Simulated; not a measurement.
# MoTe₂: band-structure calculation (part 1 of 2)

MoTe₂ (slab, 6 atoms in the cell), computed with DFT, LDA, plane waves, PAW, no spin polarisation.

The geometry comes from this level: r2scan-rvv10. Figures and captions count atoms from 1; the log counts them from 0 in places.

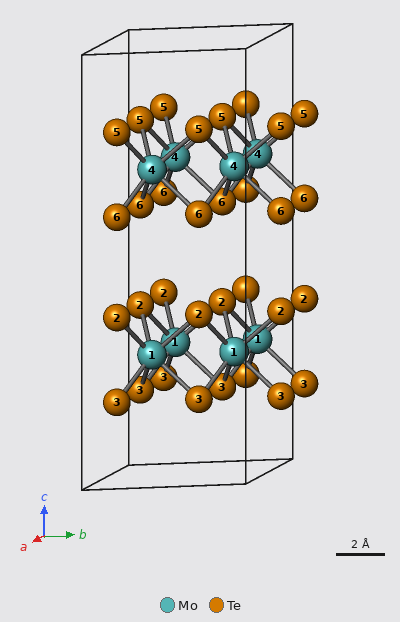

**Figure 1.** The structure (ball-and-stick view of the 2 × 2 repeat of the cell, with the vacuum cut short, seen slightly off an axis; bonded neighbours outside the cell are drawn too; atoms are numbered from 1 in the order of the input). An atom can appear more than once, as a periodic image. Near neighbours in the periodic cell (some may lie outside the picture): Mo has 6 Te at 2.72 Å; Te has 3 Mo at 2.72 Å.

Input:
```yaml
crystal:
  lattice:
    - [3.5382823658, 0.0, 0.0]
    - [-1.7691411829, 3.0642424145, 0.0]
    - [0.0, 0.0, 45.5343651168]
  atoms:
    - { symbol: Mo, position: [0.3333333333, 0.6666666667, 0.2213488981] }
    - { symbol: Te, position: [0.6666666667, 0.3333333333, 0.260797861] }
    - { symbol: Te, position: [0.6666666667, 0.3333333333, 0.1819422956] }
    - { symbol: Mo, position: [0.3333333333, 0.6666666667, 0.3935712821] }
    - { symbol: Te, position: [0.6666666667, 0.3333333333, 0.4329778846] }
    - { symbol: Te, position: [0.6666666667, 0.3333333333, 0.3541223192] }
  periodic: [true, true, false]
kpoints:
  mp_grid: { grid: [12, 12, 1] }
  band_path:
    path: [[0.0, 0.0, 0.0], [0.5, 0.0, 0.0], [0.3333333333, 0.3333333333, 0.0]]
    npoints: 1
hamiltonian:
  xc: lda
scf:
  occupations: { method: fixed }
  n_extra_bands: 5
output:
  forces: true
  stress: true
  eigenvalues: true
  write_density: true
  write_potential: true
  elf: true
  volumetric_format: npy
```

Machine: 4 threads of Arm Neoverse V2, 24 GiB of memory available, shared host.

Run as:
```bash
dft run input.yaml --threads 4 --pin off --max-ram 5529MiB --backend cpu --events-out ev --progress --plain --runs-dir out
```

Log:
```
Warning: crystal.periodic: the lattice vector that does not repeat stood 0.000° off the slab's normal, 45.534 Å along it as the deck builds it. The run solves the slab on a vector along the normal, 46.661 Å long, with every atom where it was (on the deck's vector they left 34.10 Å outside them, and the widest stretch free of ions among them is 4.25 Å). A fractional position that the run reports is one of the run's cell, which starts as this one, and not of the deck's: it goes into a deck with that cell's vectors. The slab on that cell runs as it stands in a deck that lists each atom with its symbol and moment, types crystal.periodic and leaves out crystal.checkpoint, crystal.saddle_side, crystal.structure_sha256, crystal.space_group, crystal.setting, crystal.reduce_to_primitive, crystal.supercell, crystal.defects and each atom's wyckoff. Where those keys changed the vectors of the plane, lay the indices of each lattice_plane and lattice_line anew on these rows. Along the normal they count this vector already. An outside_sphere can name other atoms there (type this run's as sites). In the order of the run's atom list the slab is: crystal.lattice: [[3.5382823658, 0.0, 0.0], [-1.7691411829, 3.0642424145, 0.0], [0.0, -0.0, 46.661492333673884]]; position: [0.3333333332999999, 0.6666666667, 0.21600212595457702]; position: [0.6666666667, 0.3333333333, 0.2544981832028658]; position: [0.6666666667, 0.3333333333, 0.17754740587369602]; position: [0.3333333332999999, 0.6666666667, 0.3840644086236296]; position: [0.6666666667, 0.3333333333, 0.4225191287045106]; position: [0.6666666667, 0.3333333333, 0.3455683513753409];
crystal.periodic: the lattice vector that does not repeat stood 0.000° off the slab's normal, 45.534 Å along it as the deck builds it. The run solves the slab on a vector along the normal, 46.661 Å long, with every atom where it was (on the deck's vector they left 34.10 Å outside them, and the widest stretch free of ions among them is 4.25 Å). A fractional position that the run reports is one of the run's cell, which starts as this one, and not of the deck's: it goes into a deck with that cell's vectors. The slab on that cell runs as it stands in a deck that lists each atom with its symbol and moment, types crystal.periodic and leaves out crystal.checkpoint, crystal.saddle_side, crystal.structure_sha256, crystal.space_group, crystal.setting, crystal.reduce_to_primitive, crystal.supercell, crystal.defects and each atom's wyckoff. Where those keys changed the vectors of the plane, lay the indices of each lattice_plane and lattice_line anew on these rows. Along the normal they count this vector already. An outside_sphere can name other atoms there (type this run's as sites). In the order of the run's atom list the slab is: crystal.lattice: [[3.5382823658, 0.0, 0.0], [-1.7691411829, 3.0642424145, 0.0], [0.0, -0.0, 46.661492333673884]]; position: [0.3333333332999999, 0.6666666667, 0.21600212595457702]; position: [0.6666666667, 0.3333333333, 0.2544981832028658]; position: [0.6666666667, 0.3333333333, 0.17754740587369602]; position: [0.3333333332999999, 0.6666666667, 0.3840644086236296]; position: [0.6666666667, 0.3333333333, 0.4225191287045106]; position: [0.6666666667, 0.3333333333, 0.3455683513753409];
scf.n_extra_bands = 5 over 46 filled bands (N_el = 92.0): the run solves 51 bands
Engine: dft, aarch64-unknown-linux-gnu
Pseudopotentials: kind: paw
Pseudopotential: Mo, paw, valence charge 14, recommended cutoff 420 eV (normal), Mo.paw
Pseudopotential: Te, paw, valence charge 16, recommended cutoff 420 eV (normal), Te.paw
Functional definition: SPW92
  exchange = slater_x
  correlation = pw_c
Crystal: 6 atoms, lattice volume = 505.911 Å³
Basis set: ecut = 420 eV, 9773 PW (Γ)
Bands: 51, of which v1, the nominal top of the filled ones, is band 46 counted from 1 (45 counted from 0)
Symmetry: 12 space group operations
Space group: P-6m2 (ITA 187), of the structure as read, at distance tolerance 8.0e-5 Å
k-points: 19 of 144 (time reversal used)
Non-local potential: Mo, projectors of the file, l = 0: 3, l = 1: 2, l = 2: 2, l = 3: 1
Non-local potential: Te, projectors of the file, l = 0: 2, l = 1: 2, l = 2: 2, l = 3: 2
PAW form: soft (Blöchl's): semilocal exchange-correlation on the pseudo side does not see the compensation charge
PAW frozen core: Mo, regenerated for the run's functional, and the local potential with it (the file was generated under x = pbe(κ = 0.804, μ = 0.2195149727645171), c = pbe(β = 0.06672455060314922))
PAW frozen core: Te, regenerated for the run's functional, and the local potential with it (the file was generated under x = pbe(κ = 0.804, μ = 0.2195149727645171), c = pbe(β = 0.06672455060314922))
PAW one-centre angular grid: Mo, 590 points (default); XC on 64 Gauss nodes
PAW one-centre angular grid: Te, 590 points (default); XC on 64 Gauss nodes
Initial density: superposition of atomic densities (neutral atoms: chi_scale 0, normalization atom), corrected by the library's trained network
Initial wavefunctions: pseudopotential atomic-orbital guess
Functional: x = slater, c = lda
SCF iter   1: F=—  HF=-36995.918387 eV  |F-HF|=—  |Δ(HF+E_count)|=         —  Δρ=3.98e-3  dr2=8.64e-2  ethr=1.77e-3  ⟨swp⟩=7.7  Hψ=4486  notcnv=0  defer=54
preconditioner: auto → Resta (q_TF=auto, 2.054 Å⁻¹)  ε∞=3.5  [insulator: Δε(μ)=1.089 eV  Ē_g=6.226 eV  n_scr=36 (ndim 8)  ℏωp=9.9 eV  f_vac=0.675  ε∞_Penn≈3.5  vacuum switching on, ρ_ref=2.8e-3 e/Å³]
SCF iter   2: F=—  HF=-36995.915810 eV  |F-HF|=—  |Δ(HF+E_count)|=   2.58e-3  Δρ=2.30e-3  dr2=7.50e-2  ethr=9.39e-5  ⟨swp⟩=3.9  Hψ=1948  notcnv=0  defer=56
SCF iter   3: F=—  HF=-36995.911121 eV  |F-HF|=—  |Δ(HF+E_count)|=   4.69e-3  Δρ=1.52e-3  dr2=1.59e-2  ethr=8.15e-5  ⟨swp⟩=3.7  Hψ=1464  notcnv=0  defer=56
SCF iter   4: F=—  HF=-36995.910344 eV  |F-HF|=—  |Δ(HF+E_count)|=   7.77e-4  Δρ=5.72e-4  dr2=2.92e-3  ethr=1.73e-5  ⟨swp⟩=2.9  Hψ=1481  notcnv=0  defer=57
SCF iter   5: F=—  HF=-36995.910246 eV  |F-HF|=—  |Δ(HF+E_count)|=   9.81e-5  Δρ=1.70e-4  dr2=1.35e-4  ethr=3.17e-6  ⟨swp⟩=3.1  Hψ=1438  notcnv=0  defer=57
SCF iter   6: F=—  HF=-36995.910268 eV  |F-HF|=—  |Δ(HF+E_count)|=   2.26e-5  Δρ=5.64e-5  dr2=3.11e-5  ethr=1.47e-7  ⟨swp⟩=4.0  Hψ=2444  notcnv=0  defer=57
SCF iter   7: F=—  HF=-36995.910373 eV  |F-HF|=—  |Δ(HF+E_count)|=   1.05e-4  Δρ=1.54e-5  dr2=2.69e-6  ethr=3.38e-8  ⟨swp⟩=3.1  Hψ=1547  notcnv=0  defer=56
SCF iter   8: F=—  HF=-36995.910374 eV  |F-HF|=—  |Δ(HF+E_count)|=   1.05e-6  Δρ=4.53e-6  dr2=2.55e-7  ethr=2.92e-9  ⟨swp⟩=3.0  Hψ=2014  notcnv=0  defer=56
SCF iter   9: F=-36995.910375 eV  HF=-36995.910374 eV  |F-HF|=8.41e-9  |Δ(HF+E_count)|=   2.30e-7  Δρ=2.06e-6  dr2=3.59e-8  ethr=1.09e-10  ⟨swp⟩=28.5  Hψ=11523  notcnv=0
SCF 1 converged in 9 iterations: F = -36995.910375 eV  dr2 = 3.59e-8
  greatest PAW one-centre occupation: 0.999 electrons in one spin orbital (limit 2), on the Te atom at site 2 (counted from 0), in its partial waves of l = 2
NSCF: frozen V_eff on 3 k-points
WARN: The output density's exchange-correlation potential varies sharply where the density is thin. Do not read a vacuum level from v_tot or v_xc, or from such a field of the output density. On a cell that repeats whose density bears no net charge and no dipole along the vacuum's axis use v_es (v_loc + v_h of the components); under efield.dipole_correction with no amplitude use v_es + v_field, which holds any external_charges[].barrier, or the levels of the report's work_function block, which leave it out; under a non-zero efield.amplitude the vacuum is tilted and has no level; on a cell that repeats and bears such a dipole with no correction it is tilted too, and efield.dipole_correction with no amplitude gives each side of its ramp a level where efield: is served; in a cell that repeats whose density bears a net charge (total_charge, or a fill off its count) it is curved and has none; of a slab under crystal.periodic whose density bears no net charge use v_es, which has a level on each side, short of where the two are joined; of another it falls or rises all the way out and has none; of a slab beside external_charges read slab_vacuum_level instead, which it has where they leave it neutral. The grid or the basis barely resolves most such structure, and the values can differ between equally converged runs; as a rule a tighter scf.convergence.dr2_threshold does not remove it. Where the density itself ripples (under the LDA too) a higher basis.ecutwfc lessens it. The files hold the spikes' plane waves up to the density's cutoff. Files: v_tot_of_output_density and the like, and their columns of v_z.tsv (output.write_potential); v_xc_of_output_density and the like, and their columns of v_comp_z.tsv (output.write_potential_components). Measured: with its Gaussian average of σ = 0.25 Å subtracted twice, the exchange-correlation potential is over 0.1 eV at 187 of the grid points where the equally averaged density (valence and model cores) is under 1e-3 e/Å³, and 0.231 eV at the most among them, at an averaged density of 1.1e-5 e/Å³. The input density's (outcome.potential() and, of a run that writes arrays, v_tot and v_xc) is over 0.1 eV, so measured, at 189 points of its own thin density, 0.245 eV at the most. See output.write_potential in the manual, Limitations
SCF converged after 9 iterations
Free energy (F): -36995.910375 eV
Harris-Foulkes:  -36995.910374 eV  (|F-HF|=8.41e-9)
Internal energy: -36995.910375 eV  (E = F + TS)
E sigma→0 (E₀):  -36995.910375 eV
Fermi energy:    -5.146203 eV
--- Per-component energies (eV) ---
  E_band       = -2740.561020
  E_kinetic    = 1612.893190
  E_local      = -489219.418931  (includes V_loc(G=0)·N_el)
  E_nonlocal   = -920.621079
  E_hartree    = 244246.079833
  E_xc         = -860.757299
  E_vxc        = -877.497403  (∫ρ·V_xc dr)
  E_paw        = -24221.069195  (= ΣΔE_a)
  E_vpaw       = -1827.991253  (= ΣTr[D̂ρ^β])
  E_aug_tail   = -0.000685  (compensation charges beyond the density's cutoff)
  E_ewald      = 232363.323515
  E_core_change = 3.660277  (= ΣΔE_core)
  E_smearing   = -0.000000  (= −TS)
  E_closure    = 0.000000  (closes the sum)
  Σ components = -36995.910375   (vs F -36995.910375, Δ=0.00e0)
--- Forces (eV/Å), atoms counted from 1 ---
  atom   1  Mo     0.00000000    -0.00000000     0.00230466
  atom   2  Te     0.00000000     0.00000000    -0.36416417
  atom   3  Te    -0.00000000     0.00000000     0.37648482
  atom   4  Mo     0.00000000    -0.00000000    -0.00230466
  atom   5  Te     0.00000000     0.00000000    -0.37648482
  atom   6  Te     0.00000000     0.00000000     0.36416417
  max |Σ_I F_I| component: 2.31e-17 eV/Å
```

The LDA single point behind this (6 atoms in its input) took 18 s on 4 threads of Arm Neoverse V2. The machine was shared, so the time is rough. The program was a development build.
